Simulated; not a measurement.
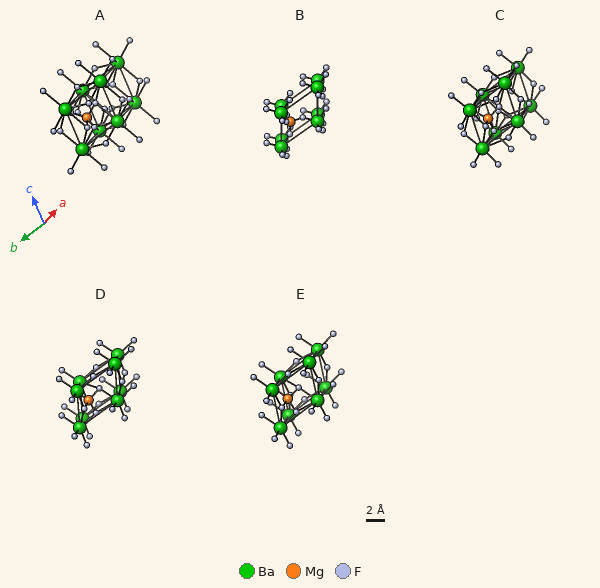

5 geometries from one relaxation of solid BaMgF4 (built on the VBO4-82 type type), in shuffled order. Style: ball-and-stick. Shown: the cell of the calculation, from a free direction.

The calculation used an electronic-structure code, DFT, PBEsol, plane waves, PAW. (plane-wave cutoff 420 eV; k-point mesh 6 × 6 × 6; occupations fermi dirac; smearing width 0.03 eV; no spin polarisation; cell and atoms relaxed; force threshold 0.01 eV/Å; at most 120 steps)

**Order the frames from highest to lowest energy.**

B, D, E, C, A. They are steps 0, 7, 17, 27, 47, at +29.559 eV per cell of the calculation, +1.542 eV per cell of the calculation, +0.759 eV per cell of the calculation, +0.350 eV per cell of the calculation relative to the last. The largest moves relative to the cell, 1.44 Å, are those of F atoms. Mg and Ba stay in place. Cell: a = b = c 5.025 → 5.278 Å (+5.0 %), α 121.9° → 96.8°, β 121.9° → 96.8°, γ 86.8° → 139.7°. Volume +2.5 %. Near-neighbour distances that change, for instance: Ba–F 5.148 → 2.723 Å, Ba–F 1.728 → 3.360 Å, Ba–F 3.487 → 2.691 Å, Ba–Mg 3.049 → 3.619 Å. New bonds form: Ba–F (3.49 → 2.69 Å), Ba–F (5.15 → 2.72 Å). Bond angles that change, for instance: F–Ba–F 110.7° → 179.2°, Ba–F–Mg 144.2° → 82.2°, F–Ba–F 108.9° → 90.0°. The space group stays I-4 (No. 82). After 37 accepted moves (47 points after the start) the energy has fallen by 29.559 eV per cell of the calculation. The largest force component goes from 11 to 0.0019 eV/Å. Pressure: 152.05 GPa at the start and 0.00 GPa at the end. The line search rejected the trial steps at points 10, 30, 31 of the run, counted from 0. The SCF was repeated 7 times at an unchanged geometry on a basis and grid sized afresh for the cell, which shifted the energy by 0.354 eV per cell of the calculation at most. Cost: 5.1 min on 2 threads of Arm Neoverse V1, on a shared host, peak memory 0.43 GiB.
